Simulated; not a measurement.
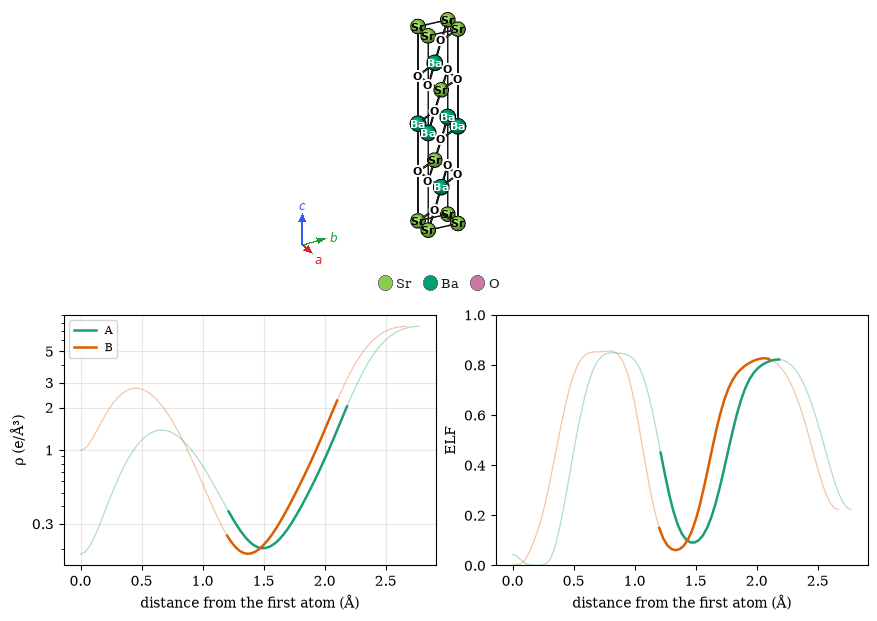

BaSrO2. Valence pseudo-density and ELF along straight lines between neighbouring atoms. Thin, pale parts lie inside the atomic spheres. The structure is drawn too.

Space group R-3m; started from the ordered alloy on rocksalt lattice prototype, which need not be the ambient phase; changed on purpose from its base cell (biaxial xy strain +2.5%); computed pressure about −4 GPa in this cell.

Computed with DFT, r2SCAN, plane waves, PAW.

Core electrons are frozen (PAW), and the valence fields are smoothed inside the atomic spheres.

**Which curve belongs to which contact (Ba–O and Sr–O)? The first atom named is at distance zero.**

Curve A: Ba–O (2.77 Å): ρ at the midpoint is about 0.22 e/Å³; the ELF is about 0.15 at the midpoint; a largely ionic contact. Curve B: Sr–O (2.67 Å): the density is about 0.19 e/Å³ at the midpoint; the ELF is about 0.05 at the midpoint; a closed-shell, largely ionic contact.

Run time: the r2SCAN single point behind this (4 atoms in its input) took 6.5 s on 4 threads of Arm Neoverse V2, with a peak memory of 0.71 GiB. The host was shared with other jobs. The program was a development build.
